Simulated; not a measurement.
**A series of single points on Rh**

System: Rh (Im-3m, 1 atom in the cell).
Method: DFT, revPBE, plane waves (420 eV) with PAW, scalar-relativistic, no spin polarisation.

The 5 runs differ only in the geometry, by an even scaling of the cell at fixed fractional positions.

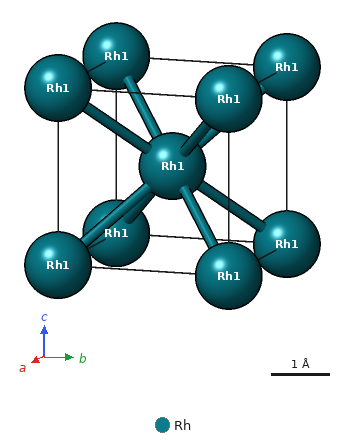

Figure 1. The structure of run 3 (ball-and-stick view of the cell 2 times as large as that of the calculation, set on its symmetry axes, seen slightly off an axis; atoms are numbered from 1 in the order of the input).

## Input of run 3
```yaml
crystal:
  lattice:
    - [-1.563760023, 1.563760023, 1.563760023]
    - [1.563760023, -1.563760023, 1.563760023]
    - [1.563760023, 1.563760023, -1.563760023]
  atoms:
    - { symbol: Rh, position: [0.0, 0.0, 0.0] }
hamiltonian:
  xc: revpbe
  pseudopotentials:
    kind: paw
    paw:
      Rh: "pseudopotentials/Rh.paw"
basis:
  ecutwfc: 420
  fft_grid_basis: typed
kpoints:
  mp_grid: { grid: [16, 16, 16], shift: [0, 0, 0] }
magnetization:
  spin_polarized: false
scf:
  occupations: { method: fermi_dirac, width: 0.1 }
  lower_state_search: "off"
output:
  stress: true
```

Command:
```bash
dft run input.yaml --threads 2 --pin off --max-ram 5120MiB --backend cpu --events-out ev --progress --plain --runs-dir out
```

Lattice vectors (Å) and fractional positions of run 3:
```
  -1.563760    1.563760    1.563760
   1.563760   -1.563760    1.563760
   1.563760    1.563760   -1.563760
Rh  0.000000  0.000000  0.000000
```

Run 4 differs from it as follows:
```diff
-    - [-1.563760023, 1.563760023, 1.563760023]
-    - [1.563760023, -1.563760023, 1.563760023]
-    - [1.563760023, 1.563760023, -1.563760023]
+    - [-1.5835565553, 1.5835565553, 1.5835565553]
+    - [1.5835565553, -1.5835565553, 1.5835565553]
+    - [1.5835565553, 1.5835565553, -1.5835565553]
```

## Results, with one run withheld

```csv
run,volume per atom (Å³),"free energy per atom, from the lowest run given (meV)",pressure (GPa)
1,13.531,60.77,22.51
2,14.119,2.33,9.85
3,15.296,0.00,−7.76
4,15.884,?,?
5,16.472,99.24,−18.35
```

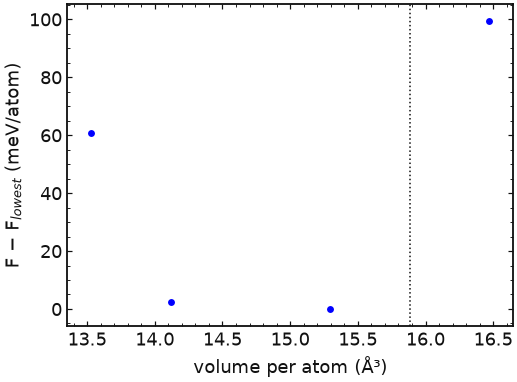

Figure 2. Free energy per atom of the runs given; the dotted line marks run 4.

Fit the runs given and predict run 4.

A quadratic polynomial in V^(−2/3) (the Birch–Murnaghan form), fitted to the 4 runs given, misses them by at most 1.16 meV per atom. With x = V^(−2/3) − 0.16601 Å⁻², it reads F = −14.422 − 665.84 x + 7.9763e+05 x² (meV per atom). At run 4 it gives 38.70 meV per atom, and the run itself gives 39.94. The slope of the fit gives a pressure −dF/dV of −13.87 GPa there, and the run prints −13.74 GPa. The two needn't agree exactly: the fit is approximate, and the printed stress carries an error of its own. The fit has its minimum at 14.729 Å³ per atom, where V d²F/dV² gives 214 GPa: the bulk modulus at this level, since symmetry fixes the shape and the positions.

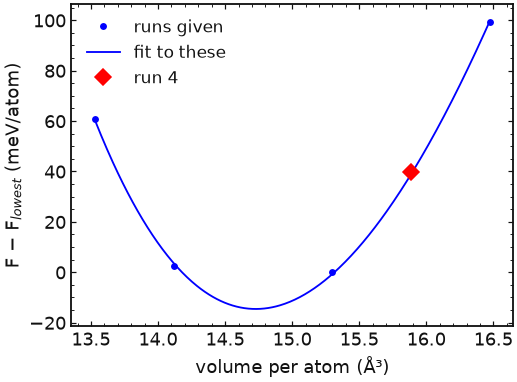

Figure 3. The fit and the withheld run.

## Output, shortened to warnings, some set-up lines, iterations and results (run 4)
```
Basis set: ecut = 420 eV, 321 PW (Γ)
Symmetry: 48 space group operations
k-points: 145 of 4096
Initial density: superposition of atomic densities (neutral atoms: chi_scale 0, normalization atom), corrected by the library's trained network
[...]
SCF iter   1: F=—  HF=-6407.857359 eV  |F-HF|=—  |Δ(HF+E_count)|=         —  Δρ=7.35e-3  dr2=3.08e-3  ethr=1.77e-3  ⟨swp⟩=4.9  Hψ=10261  notcnv=0
SCF iter   2: F=—  HF=-6407.856728 eV  |F-HF|=—  |Δ(HF+E_count)|=   6.31e-4  Δρ=3.72e-3  dr2=6.40e-4  ethr=1.81e-5  ⟨swp⟩=2.5  Hψ=4034  notcnv=0
SCF iter   3: F=—  HF=-6407.856559 eV  |F-HF|=—  |Δ(HF+E_count)|=   1.69e-4  Δρ=1.87e-3  dr2=8.95e-5  ethr=3.76e-6  ⟨swp⟩=2.5  Hψ=2786  notcnv=0
SCF iter   4: F=—  HF=-6407.856535 eV  |F-HF|=—  |Δ(HF+E_count)|=   2.35e-5  Δρ=3.52e-4  dr2=3.59e-6  ethr=5.27e-7  ⟨swp⟩=2.5  Hψ=3179  notcnv=0
SCF iter   5: F=-6407.856536 eV  HF=-6407.856536 eV  |F-HF|=9.83e-9  |Δ(HF+E_count)|=   7.06e-7  Δρ=3.76e-5  dr2=3.57e-8  ethr=2.11e-8  ⟨swp⟩=2.1  Hψ=2587  notcnv=0
SCF iter   6: F=-6407.856536 eV  HF=-6407.856536 eV  |F-HF|=1.37e-10  |Δ(HF+E_count)|=   1.79e-8  Δρ=2.29e-6  dr2=2.01e-10  ethr=2.10e-10  ⟨swp⟩=2.0  Hψ=6226  notcnv=0
SCF 1 converged in 6 iterations: F = -6407.856536 eV  dr2 = 2.01e-10
SCF converged after 6 iterations
Free energy (F): -6407.856536 eV
Harris-Foulkes:  -6407.856536 eV  (|F-HF|=1.37e-10)
Internal energy: -6407.769888 eV  (E = F + TS)
E sigma→0 (E₀):  -6407.813212 eV
Entropy (-TS):   -0.086647 eV (-86.647 meV/atom)
Fermi energy:    18.480777 eV
--- Per-component energies (eV) ---
  E_band       = -139.090324
  E_kinetic    = 570.443163
  E_local      = -1741.819119  (includes V_loc(G=0)·N_el)
  E_nonlocal   = 355.364838
  E_hartree    = 612.273230
  E_xc         = -220.442711
  E_vxc        = -276.274012  (∫ρ·V_xc dr)
  E_paw        = -3592.590119  (= ΣΔE_a)
  E_vpaw       = -271.352663  (= ΣTr[D̂ρ^β])
  E_aug_tail   = 0.000887  (compensation charges beyond the density's cutoff)
  E_ewald      = -2390.925194
  E_core_change = -0.074863  (= ΣΔE_core)
  E_smearing   = -0.086647  (= −TS)
  E_closure    = -0.000000  (closes the sum)
  Σ components = -6407.856536   (vs F -6407.856536, Δ=0.00e0)
--- Stress (GPa, compression-positive) ---
      -13.743168       0.000000       0.000000
       -0.000000     -13.743168      -0.000000
        0.000000       0.000000     -13.743168
  P = ⅓ Tr σ = -13.7432 GPa (-137.432 kbar)
```

Cost: 5 timed runs behind this (revPBE equation of state) needed 0.81 to 0.88 s of wall time each (median 0.87 s), on 2 threads of Arm Neoverse V2. The hosts were shared with other jobs. The program was a development build.
